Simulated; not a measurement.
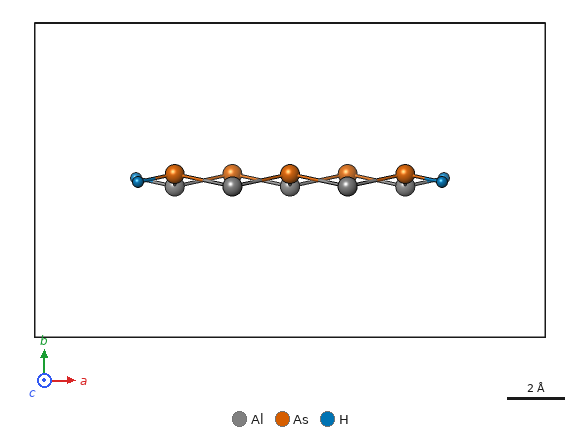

A wire of composition Al5As5H4, before the relaxation. A ball-and-stick model of the cell of the calculation, with the vacuum cut short, seen along the c axis.

Case: armchair ribbon, 5 formula units a period, edges capped with H.

These are results of DFT PBE, scalar-relativistic, plane waves, PAW, not measurements.

Input file:
```yaml
crystal:
  lattice:
    - [19.8, 0.0, 0.0]
    - [0.0, 9.7, 0.0]
    - [0.0, 0.0, 7.0291140696]
  atoms:
    - { symbol: Al, position: [0.7049626717, 0.4774173181, 0.3333333333] }
    - { symbol: Al, position: [0.5, 0.4774173181, 0.3333333333] }
    - { symbol: Al, position: [0.6024813359, 0.4774173181, 0.8333333333] }
    - { symbol: Al, position: [0.2950373283, 0.4774173181, 0.3333333333] }
    - { symbol: Al, position: [0.3975186641, 0.4774173181, 0.8333333333] }
    - { symbol: As, position: [0.6024813359, 0.5225826819, 0.1666666667] }
    - { symbol: As, position: [0.7049626717, 0.5225826819, 0.6666666667] }
    - { symbol: As, position: [0.3975186641, 0.5225826819, 0.1666666667] }
    - { symbol: As, position: [0.5, 0.5225826819, 0.6666666667] }
    - { symbol: As, position: [0.2950373283, 0.5225826819, 0.6666666667] }
    - { symbol: H, position: [0.7737523423, 0.5077341604, 0.2214598395] }
    - { symbol: H, position: [0.2262476577, 0.5077341604, 0.2214598395] }
    - { symbol: H, position: [0.7703128587, 0.4937816817, 0.7729464858] }
    - { symbol: H, position: [0.2296871413, 0.4937816817, 0.7729464858] }
basis:
  ecutwfc: 420
kpoints:
  mp_grid: { grid: [1, 1, 5] }
hamiltonian:
  xc: pbe
scf:
  occupations: { method: gaussian, width: 0.05 }
output:
  forces: true
  stress: true
  eigenvalues: true
  populations: true
  write_density: true
  write_potential: true
  elf: true
  volumetric_format: npy
relax:
  adjacent_minimum: "off"
  f_tol: 0.02
  max_steps: 45
  cell: { fix: [a, b, alpha, beta, gamma], stress_tol: 0.03 }
```

Command:
```bash
dft run input.yaml --threads 4 --pin off --max-ram 11264MiB --backend cpu --events-out ev --progress --plain --runs-dir out
```

Question: What does the optimiser find from here?

Answer: The largest moves relative to the centre of the atoms, 3.35 Å, are those of H11 and H12. Largest moves by element: H 3.35 Å, As 1.86 Å, Al 1.69 Å. Along the periodic axis the drawn cell goes c 7.029 → 6.698 Å (−4.7 %). Among the contacts that change: Al3–As7 2.384 → 2.446 Å, Al1–As6 2.384 → 2.417 Å, Al2–As6 2.384 → 2.409 Å, As10–H14 1.520 → 1.536 Å. Bond angles that change, for instance: Al1–As6–Al2 116.7° → 91.4°, Al3–As7–H13 116.7° → 91.6°, Al1–As7–H13 116.7° → 96.8°. After 26 accepted moves (28 points after the start) the energy has fallen by 1.080 eV per cell of the calculation. The largest force component goes from 0.34 to 0.017 eV/Å. The line search rejected the trial step at point 5 of the run, counted from 0. At 1 point the geometry stayed and the basis and grid were re-selected for the new cell (energy shift of 3.3 meV per cell of the calculation at most each time).

Final geometry:

```
Al As H
1.0
    19.80000    0.00000    0.00000
     0.00000    9.70000    0.00000
     0.00000    0.00000    6.69785
Al As H
5 5 4
Direct
  0.64170 0.44426 0.34187
  0.50000 0.65138 0.31895
  0.59232 0.59281 0.82365
  0.35830 0.44426 0.34187
  0.40768 0.59281 0.82365
  0.61075 0.65405 0.16993
  0.69104 0.48680 0.66659
  0.38925 0.65405 0.16993
  0.50000 0.71413 0.66813
  0.30896 0.48680 0.66659
  0.64041 0.29504 0.24083
  0.35959 0.29504 0.24083
  0.67403 0.34580 0.75800
  0.32597 0.34580 0.75800
```

After the run, drawn alike:

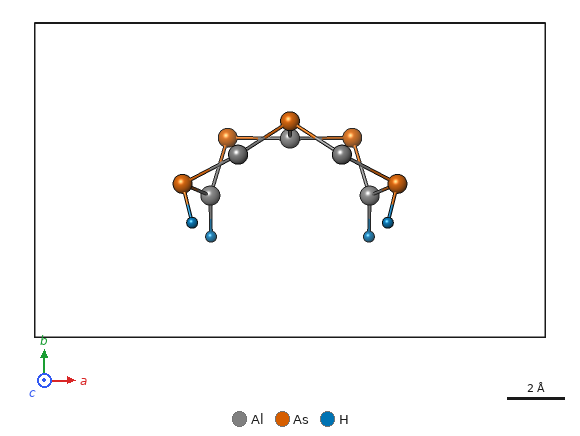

The PBE cell relaxation behind this (14 atoms in its input) took 5.4 min (wall time) on 4 threads of Arm Neoverse V1, with a peak memory of 1.6 GiB. The host was shared, so the time is rough. The program was a development build.
